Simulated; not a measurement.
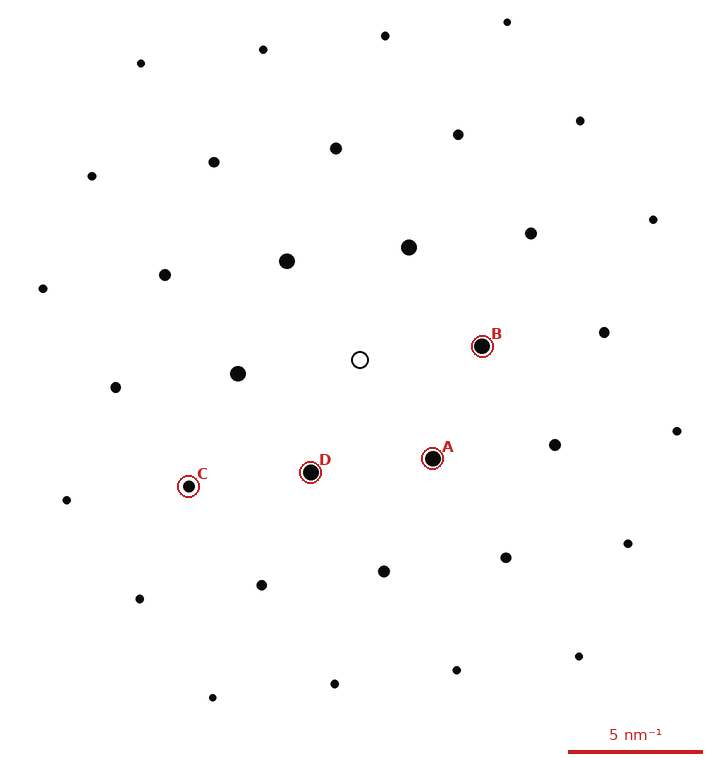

Computed electron diffraction pattern, 200 kV, single scattering only, B = 0.5 Å². The zone axis points towards the electron source and the pattern is seen from the source side.

Crystal: Rh, space group Im-3m (No. 229), a = 3.070 Å. Structure: the input geometry of an electronic-structure calculation (not necessarily at equilibrium); the starting structure was generated, so it need not be a known form of this composition.

```cif
data_structure
_symmetry_space_group_name_H-M 'Im-3m'
_symmetry_Int_Tables_number 229
_cell_length_a 3.0705
_cell_length_b 3.0705
_cell_length_c 3.0705
_cell_angle_alpha 90.000
_cell_angle_beta 90.000
_cell_angle_gamma 90.000
_cell_volume 28.95
loop_
_atom_site_label
_atom_site_type_symbol
_atom_site_symmetry_multiplicity
_atom_site_Wyckoff_symbol
_atom_site_fract_x
_atom_site_fract_y
_atom_site_fract_z
_atom_site_occupancy
Rh1 Rh 2 a 0.00000 0.00000 0.00000 1
```

Spot A is indexed -1 0 1 and spot B 0 -1 1.

What are the indices of the remaining marked spots?

C = A − 2B = -1 2 -1 (d = 1.254 Å). D = A − B = -1 1 0 (d = 2.171 Å).

Give [uvw].

The cross product of A and B is parallel to [111]; every spot obeys hu + kv + lw = 0.

What are the spacings of A and B and the angle between them?

d(A) = 2.171 Å, d(B) = 2.171 Å, and the angle is 60.0°.

Time and hardware: the PBE single point with spin-orbit coupling behind this took 45 s of wall time on 4 threads (processor not recorded). The program was a development build.
